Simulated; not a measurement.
## Single-point calculation of LiTi2O4 (part 2 of 3)

Continued. System: LiTi2O4 (R-3m, 7 atoms in the cell). Method: DFT PBE, scalar-relativistic, plane waves, PAW, spin-polarised; cutoff 420 eV, 6×6×6 k-mesh, Gaussian smearing of 0.1 eV, collinear spins. The structure was made by a generator, so it may or may not be a known phase.

Geometry of the input (Å; fractional positions):
```
2.4809  1.4323  3.4145
-2.4809  1.4323  3.4145
0.0000  -2.8647  3.4145
Li 0.0000  0.0000  0.0000
Ti 0.7495  0.7495  0.7495
Ti 0.2505  0.2505  0.2505
O  0.5000  0.5000  -0.0000
O  -0.0000  0.5000  0.5000
O  0.5000  -0.0000  0.5000
O  0.5000  0.5000  0.5000
```

What the program printed, continued:
```
SCF iter   1: F=—  HF=-7477.113239 eV  |F-HF|=—  |Δ(HF+E_count)|=         —  Δρ=1.76e-1 (↑1.54e-1 ↓1.76e-1)  dr2=1.21e2  dr2_m=3.91e-1  M=0.868 μB ∫|m|=1.195 μB  β_m=0.30  ethr=3.10e-3  ⟨swp⟩=5.5  Hψ=8479  notcnv=0
preconditioner: auto → Kerker (q_TF=auto, 2.571 Å⁻¹)  [metal: Δε(μ)=0.002 eV  Ē_g=9.978 eV  σ=0.100 eV  W_gap=0.01  n_scr=20 (ndim 8)  ℏωp=25.0 eV  f_vac=0.000  D(μ)=2.08/eV (n_scr^D=14)]
spin=Collinear: Kerker preconditioning applied to the charge; magnetization (m = ρ↑ − ρ↓) channel mixes plain (no charge-response kernel on spin).
SCF iter   2: F=—  HF=-7472.657054 eV  |F-HF|=—  |Δ(HF+E_count)|=    4.46e0  Δρ=1.11e-1 (↑1.11e-1 ↓9.77e-2)  dr2=2.87e1  dr2_m=5.98e-1  M=0.674 μB ∫|m|=0.863 μB  β_m=0.30  ethr=3.10e-3  ⟨swp⟩=3.8  Hψ=5527  notcnv=0  defer=148
SCF iter   3: F=—  HF=-7468.838576 eV  |F-HF|=—  |Δ(HF+E_count)|=    3.82e0  Δρ=5.24e-2 (↑5.24e-2 ↓5.00e-2)  dr2=6.71e0  dr2_m=2.45e-1  M=0.754 μB ∫|m|=1.023 μB  β_m=0.30  ethr=3.10e-3  ⟨swp⟩=2.4  Hψ=4089  notcnv=0  defer=134
SCF iter   4: F=—  HF=-7469.793429 eV  |F-HF|=—  |Δ(HF+E_count)|=   9.55e-1  Δρ=8.88e-2 (↑8.52e-2 ↓8.88e-2)  dr2=3.10e1  dr2_m=1.09e-1  M=0.538 μB ∫|m|=0.912 μB  β_m=0.30  ethr=3.10e-3  ⟨swp⟩=3.0  Hψ=4189  notcnv=0  defer=127
SCF iter   5: F=—  HF=-7468.233771 eV  |F-HF|=—  |Δ(HF+E_count)|=    1.56e0  Δρ=1.43e-2 (↑1.43e-2 ↓1.42e-2)  dr2=1.16e-1  dr2_m=9.27e-2  M=0.539 μB ∫|m|=0.856 μB  β_m=0.30  ethr=3.10e-3  ⟨swp⟩=2.1  Hψ=3977  notcnv=0  defer=117
SCF iter   6: F=—  HF=-7468.329328 eV  |F-HF|=—  |Δ(HF+E_count)|=   9.56e-2  Δρ=2.12e-2 (↑2.12e-2 ↓1.80e-2)  dr2=1.14e0  dr2_m=6.41e-2  M=0.491 μB ∫|m|=0.832 μB  β_m=0.30  ethr=2.27e-4  ⟨swp⟩=2.6  Hψ=3835  notcnv=0  defer=130
SCF iter   7: F=—  HF=-7468.283500 eV  |F-HF|=—  |Δ(HF+E_count)|=   4.58e-2  Δρ=1.07e-2 (↑1.07e-2 ↓7.67e-3)  dr2=1.55e-1  dr2_m=3.40e-2  M=0.484 μB ∫|m|=0.834 μB  β_m=0.30  ethr=2.27e-4  ⟨swp⟩=2.0  Hψ=2849  notcnv=0  defer=134
SCF iter   8: F=—  HF=-7468.280927 eV  |F-HF|=—  |Δ(HF+E_count)|=   2.57e-3  Δρ=6.43e-3 (↑6.43e-3 ↓5.31e-3)  dr2=2.01e-2  dr2_m=1.78e-2  M=0.478 μB ∫|m|=0.845 μB  β_m=0.30  ethr=2.27e-4  ⟨swp⟩=2.0  Hψ=2475  notcnv=0  defer=134
SCF iter   9: F=—  HF=-7468.284062 eV  |F-HF|=—  |Δ(HF+E_count)|=   3.14e-3  Δρ=4.70e-3 (↑4.70e-3 ↓4.24e-3)  dr2=1.11e-2  dr2_m=1.12e-2  M=0.468 μB ∫|m|=0.866 μB  β_m=0.30  ethr=3.94e-5  ⟨swp⟩=1.0  Hψ=2464  notcnv=0  defer=130
SCF iter  10: F=—  HF=-7468.286299 eV  |F-HF|=—  |Δ(HF+E_count)|=   2.24e-3  Δρ=4.14e-3 (↑3.13e-3 ↓4.14e-3)  dr2=2.09e-3  dr2_m=8.47e-3  M=0.458 μB ∫|m|=0.894 μB  β_m=0.30  ethr=2.18e-5  ⟨swp⟩=1.2  Hψ=2056  notcnv=0  defer=130
Mixer restart at iter 10: flushing history
spin-set hold released at iteration 10 (site moments contracting): the magnetisation degrees of freedom join the quasi-Newton model from the next iteration; the mixer history was flushed
SCF iter  11: F=—  HF=-7468.288657 eV  |F-HF|=—  |Δ(HF+E_count)|=   2.36e-3  Δρ=3.92e-3 (↑3.92e-3 ↓3.13e-3)  dr2=2.60e-3  dr2_m=7.93e-3  M=0.440 μB ∫|m|=0.927 μB  β_m=0.65  ethr=4.10e-6  ⟨swp⟩=2.0  Hψ=2582  notcnv=0  defer=130
SCF iter  12: F=—  HF=-7468.295161 eV  |F-HF|=—  |Δ(HF+E_count)|=   6.50e-3  Δρ=6.28e-3 (↑1.92e-3 ↓6.28e-3)  dr2=2.65e-2  dr2_m=9.53e-3  M=0.418 μB ∫|m|=1.017 μB  β_m=0.43  ethr=4.10e-6  ⟨swp⟩=2.0  Hψ=2938  notcnv=0  defer=130  recentre
SCF iter  13: F=—  HF=-7468.295926 eV  |F-HF|=—  |Δ(HF+E_count)|=   7.65e-4  Δρ=4.72e-3 (↑4.72e-3 ↓4.46e-3)  dr2=2.52e-4  dr2_m=1.40e-2  M=0.383 μB ∫|m|=1.062 μB  β_m=0.91  ethr=4.10e-6  ⟨swp⟩=2.0  Hψ=2945  notcnv=0  defer=130
SCF iter  14: F=—  HF=-7468.299843 eV  |F-HF|=—  |Δ(HF+E_count)|=   3.92e-3  Δρ=5.43e-3 (↑5.43e-3 ↓4.56e-3)  dr2=1.02e-3  dr2_m=1.66e-2  M=0.379 μB ∫|m|=1.121 μB  β_m=0.31  ethr=4.95e-7  ⟨swp⟩=2.2  Hψ=3412  notcnv=0  defer=130
SCF iter  15: F=—  HF=-7468.295286 eV  |F-HF|=—  |Δ(HF+E_count)|=   4.56e-3  Δρ=4.19e-3 (↑3.58e-3 ↓4.19e-3)  dr2=5.53e-4  dr2_m=1.00e-2  M=0.453 μB ∫|m|=1.056 μB  β_m=0.73  ethr=4.95e-7  ⟨swp⟩=2.0  Hψ=3128  notcnv=0  defer=130
SCF iter  16: F=—  HF=-7468.289090 eV  |F-HF|=—  |Δ(HF+E_count)|=   6.20e-3  Δρ=1.39e-3 (↑1.33e-3 ↓1.39e-3)  dr2=2.77e-4  dr2_m=1.09e-3  M=0.575 μB ∫|m|=0.873 μB  β_m=0.99  ethr=4.95e-7  ⟨swp⟩=2.8  Hψ=3773  notcnv=0  defer=130
SCF iter  17: F=—  HF=-7468.290295 eV  |F-HF|=—  |Δ(HF+E_count)|=   1.20e-3  Δρ=1.08e-3 (↑8.90e-4 ↓1.08e-3)  dr2=5.31e-4  dr2_m=4.58e-4  M=0.706 μB ∫|m|=0.883 μB  β_m=0.99  ethr=4.95e-7  ⟨swp⟩=2.1  Hψ=3673  notcnv=0  defer=132
SCF iter  18: F=—  HF=-7468.296635 eV  |F-HF|=—  |Δ(HF+E_count)|=   6.34e-3  Δρ=3.15e-3 (↑1.45e-3 ↓3.15e-3)  dr2=1.26e-2  dr2_m=1.12e-3  M=0.839 μB ∫|m|=1.134 μB  β_m=0.57  ethr=4.95e-7  ⟨swp⟩=3.0  Hψ=4166  notcnv=0  defer=132  recentre
SCF iter  19: F=—  HF=-7468.297073 eV  |F-HF|=—  |Δ(HF+E_count)|=   4.38e-4  Δρ=1.14e-3 (↑1.14e-3 ↓1.05e-3)  dr2=1.41e-3  dr2_m=5.87e-4  M=0.934 μB ∫|m|=1.142 μB  β_m=0.45  ethr=4.95e-7  ⟨swp⟩=2.0  Hψ=3216  notcnv=0  defer=132
SCF iter  20: F=—  HF=-7468.304767 eV  |F-HF|=—  |Δ(HF+E_count)|=   7.69e-3  Δρ=1.38e-3 (↑1.25e-3 ↓1.38e-3)  dr2=4.43e-3  dr2_m=4.65e-4  M=1.134 μB ∫|m|=1.393 μB  β_m=0.10  ethr=4.95e-7  ⟨swp⟩=3.0  Hψ=4426  notcnv=0  defer=132  recentre
SCF iter  21: F=—  HF=-7468.299714 eV  |F-HF|=—  |Δ(HF+E_count)|=   5.05e-3  Δρ=1.05e-3 (↑9.53e-4 ↓1.05e-3)  dr2=3.50e-4  dr2_m=5.34e-4  M=0.998 μB ∫|m|=1.235 μB  β_m=0.46  ethr=4.95e-7  ⟨swp⟩=2.7  Hψ=4059  notcnv=0  defer=131
SCF iter  22: F=—  HF=-7468.311451 eV  |F-HF|=—  |Δ(HF+E_count)|=   1.17e-2  Δρ=7.78e-4 (↑7.78e-4 ↓7.58e-4)  dr2=4.80e-4  dr2_m=2.84e-4  M=1.322 μB ∫|m|=1.679 μB  β_m=0.93  ethr=4.95e-7  ⟨swp⟩=3.4  Hψ=4943  notcnv=0  defer=131
SCF iter  23: F=—  HF=-7468.311786 eV  |F-HF|=—  |Δ(HF+E_count)|=   3.35e-4  Δρ=4.96e-4 (↑4.96e-4 ↓3.56e-4)  dr2=2.33e-5  dr2_m=1.17e-4  M=1.355 μB ∫|m|=1.715 μB  β_m=0.97  ethr=4.95e-7  ⟨swp⟩=2.0  Hψ=3350  notcnv=0  defer=132
SCF iter  24: F=—  HF=-7468.311428 eV  |F-HF|=—  |Δ(HF+E_count)|=   3.58e-4  Δρ=8.85e-4 (↑4.74e-4 ↓8.85e-4)  dr2=1.05e-3  dr2_m=1.54e-4  M=1.393 μB ∫|m|=1.795 μB  β_m=0.97  ethr=4.56e-8  ⟨swp⟩=3.0  Hψ=4486  notcnv=0  defer=132
SCF iter  25: F=—  HF=-7468.311920 eV  |F-HF|=—  |Δ(HF+E_count)|=   4.92e-4  Δρ=3.54e-4 (↑2.47e-4 ↓3.54e-4)  dr2=1.96e-5  dr2_m=5.77e-5  M=1.353 μB ∫|m|=1.724 μB  β_m=0.98  ethr=4.56e-8  ⟨swp⟩=3.0  Hψ=4488  notcnv=0  defer=132
SCF iter  26: F=—  HF=-7468.311886 eV  |F-HF|=—  |Δ(HF+E_count)|=   3.44e-5  Δρ=7.27e-4 (↑2.07e-4 ↓7.27e-4)  dr2=2.13e-4  dr2_m=1.44e-4  M=1.385 μB ∫|m|=1.757 μB  β_m=0.98  ethr=3.84e-8  ⟨swp⟩=2.7  Hψ=3919  notcnv=0  defer=132
SCF iter  27: F=—  HF=-7468.311873 eV  |F-HF|=—  |Δ(HF+E_count)|=   1.27e-5  Δρ=7.03e-4 (↑1.98e-4 ↓7.03e-4)  dr2=2.12e-4  dr2_m=1.32e-4  M=1.384 μB ∫|m|=1.758 μB  β_m=0.99  ethr=3.84e-8  ⟨swp⟩=1.0  Hψ=2085  notcnv=0  defer=132
SCF iter  28: F=—  HF=-7468.311400 eV  |F-HF|=—  |Δ(HF+E_count)|=   4.73e-4  Δρ=7.76e-4 (↑3.58e-4 ↓7.76e-4)  dr2=6.76e-4  dr2_m=1.19e-4  M=1.389 μB ∫|m|=1.799 μB  β_m=1.00  ethr=3.84e-8  ⟨swp⟩=3.0  Hψ=3922  notcnv=0  defer=132  recentre
SCF iter  29: F=—  HF=-7468.311839 eV  |F-HF|=—  |Δ(HF+E_count)|=   4.39e-4  Δρ=1.49e-4 (↑3.82e-5 ↓1.49e-4)  dr2=1.62e-5  dr2_m=4.45e-6  M=1.352 μB ∫|m|=1.753 μB  β_m=1.00  ethr=3.84e-8  ⟨swp⟩=3.0  Hψ=4263  notcnv=0  defer=132
SCF iter  30: F=—  HF=-7468.311846 eV  |F-HF|=—  |Δ(HF+E_count)|=   6.68e-6  Δρ=1.18e-5 (↑9.79e-6 ↓1.18e-5)  dr2=4.56e-7  dr2_m=1.34e-8  M=1.343 μB ∫|m|=1.747 μB  β_m=1.00  ethr=3.18e-8  ⟨swp⟩=2.0  Hψ=2959  notcnv=0  defer=132
SCF iter  31: F=—  HF=-7468.311847 eV  |F-HF|=—  |Δ(HF+E_count)|=   5.73e-7  Δρ=3.97e-5 (↑3.15e-5 ↓3.97e-5)  dr2=6.99e-8  dr2_m=8.43e-7  M=1.340 μB ∫|m|=1.747 μB  β_m=1.00  ethr=1.96e-10  ⟨swp⟩=7.8  Hψ=9200  notcnv=0
iter 32 did not close the SCF: its close was put off for a magnetic moment that had not settled (scf_convergence_deferred on its scf_iter line)
SCF iter  32: F=-7468.311846 eV  HF=-7468.311846 eV  |F-HF|=2.26e-8  |Δ(HF+E_count)|=   6.01e-7  Δρ=9.00e-6 (↑3.18e-6 ↓9.00e-6)  dr2=3.66e-8  dr2_m=2.27e-8  M=1.342 μB ∫|m|=1.746 μB  β_m=1.00  ethr=1.37e-10  ⟨swp⟩=4.9  Hψ=7056  notcnv=0
iter 33 did not close the SCF: its close was put off for a magnetic moment that had not settled (scf_convergence_deferred on its scf_iter line)
SCF iter  33: F=-7468.311846 eV  HF=-7468.311846 eV  |F-HF|=9.11e-9  |Δ(HF+E_count)|=   2.78e-9  Δρ=6.28e-6 (↑6.07e-6 ↓6.28e-6)  dr2=1.41e-9  dr2_m=2.48e-8  M=1.342 μB ∫|m|=1.746 μB  β_m=1.00  ethr=7.18e-11  ⟨swp⟩=2.0  Hψ=5185  notcnv=0
iter 34 did not close the SCF: its close was put off for a magnetic moment that had not settled (scf_convergence_deferred on its scf_iter line)
SCF iter  34: F=-7468.311846 eV  HF=-7468.311846 eV  |F-HF|=3.58e-10  |Δ(HF+E_count)|=   1.70e-8  Δρ=1.33e-6 (↑1.32e-6 ↓1.33e-6)  dr2=1.64e-10  dr2_m=1.06e-9  M=1.343 μB ∫|m|=1.746 μB  β_m=1.00  ethr=2.76e-12  ⟨swp⟩=1.0  Hψ=5610  notcnv=0
SCF iter  35: F=-7468.311846 eV  HF=-7468.311846 eV  |F-HF|=6.18e-11  |Δ(HF+E_count)|=  6.88e-10  Δρ=9.79e-7 (↑9.79e-7 ↓6.29e-7)  dr2=2.85e-10  dr2_m=4.06e-10  M=1.343 μB ∫|m|=1.746 μB  ethr=1.00e-12  ⟨swp⟩=1.0  Hψ=5553  notcnv=0
The SCF converged. Along the directions that its mixing steps explored, a Ritz value of the dielectric operator 1 − χ₀K read negative at each of the last 4 readings (its real part and the size of its imaginary part sum to between -0.56 and -0.50).
SCF 1 converged in 35 iterations: F = -7468.311846 eV  dr2 = 2.85e-10
  greatest PAW one-centre occupation: 1.000 electrons in one spin orbital (limit 2), on the Li atom at site 0 (counted from 0), in its partial waves of l = 0
```

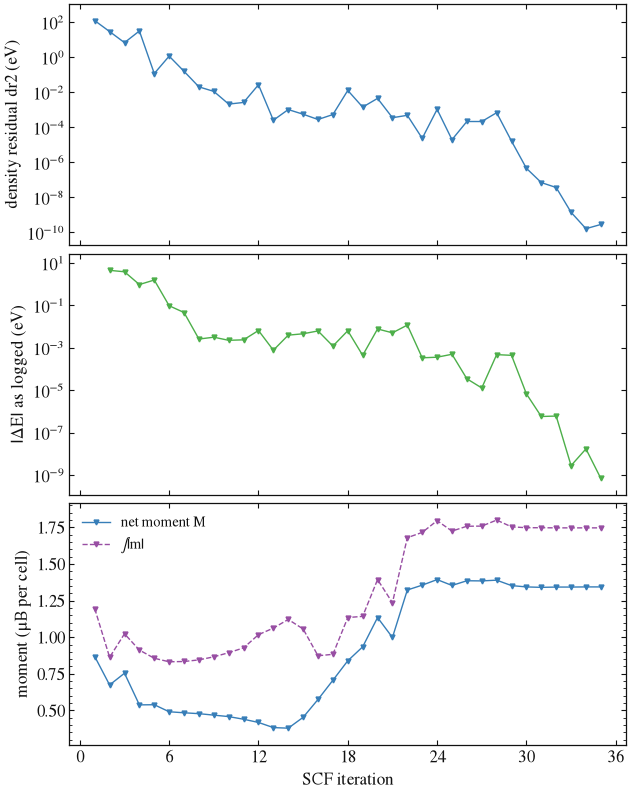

Figure 1. Convergence of the self-consistent field: density residual dr2, size of the energy change and magnetic moment against the SCF iteration. The residual falls unevenly and jumps up by a factor of two or more 9 times on the way down. The net moment goes from 0.9 to 1.3 μB per cell.

```
No search for a lower state was made along the close's negative reading: the deck asks for none (scf.lower_state_search: off) (following: asked_to_warn; scf.lower_state_search in the input reference).
SCF converged after 35 iterations
Magnetization: 1.3426 μB (26.1713 up, 24.8287 down)
Absolute magnetization: 1.7506 μB (∫|ρ↑−ρ↓|, with the PAW one-centre terms)
Spin contamination: 0.1270 ħ² per cell (⟨S²⟩ above its minimum at these occupations)
Per-site moments (μB) at R_I (Å): [(0.1616727531555276, 1.0233683486745704), (0.19530827760145025, 0.6867768864742264), (0.19530827760145025, 0.6867768864742264), (-0.02180873690850792, 0.6867768864742264), (-0.021808736908508007, 0.6867768864742264), (-0.021808736908507816, 0.6867768864742264), (-0.10754378406204251, 0.9192623995599863)]
Free energy (F): -7468.311846 eV
Harris-Foulkes:  -7468.311846 eV  (|F-HF|=6.18e-11)
Internal energy: -7468.293830 eV  (E = F + TS)
E sigma→0 (E₀):  -7468.302838 eV
Entropy (-TS):   -0.018016 eV (-2.574 meV/atom)
Fermi energy:    10.723641 eV
```

Run time: the PBE single point behind this (7 atoms in its input) took 30 s (wall time) on one thread of Intel Xeon Platinum 8488C (Sapphire Rapids), with a peak memory of 0.48 GiB. Launch command: `dft run input.yaml --threads 1 --pin off --max-ram 2560MiB --backend cpu --events-out ev --progress --plain --runs-dir out`. The host was shared, so the time is rough. The program was a development build.
